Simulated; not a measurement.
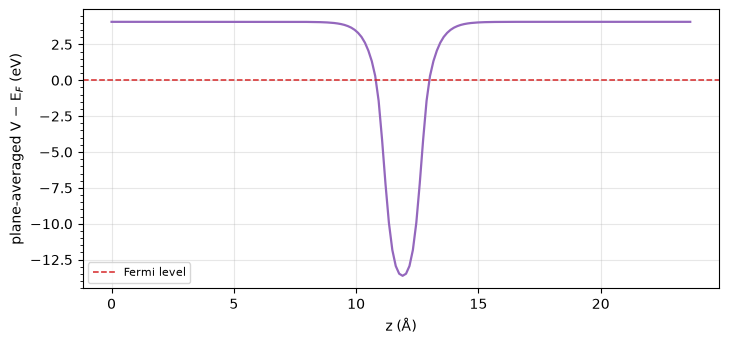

*Pb. Plane average of the electrostatic potential (local pseudopotential plus Hartree) felt by an electron across the slab.*

A structure generated by program, which may or may not match a known phase.

Computed with DFT PBE, scalar-relativistic, plane waves, PAW.

> Read off the work function of this surface.

The potential is flat in the vacuum, 4.1 eV above the Fermi level; this is the work function, the same on both faces.

> How thick is the slab, and how wide the vacuum?

The outermost nuclei are 0.0 Å apart, in 1 atomic plane; the rest of the cell's height, 23.8 Å, is vacuum.

Run time: the PBE single point behind this took 61 s (wall time) on one thread of Intel Xeon at 2.5 GHz (Skylake/Cascade Lake), with a peak memory of 0.48 GiB. The host was shared with other jobs. The program was a development build.
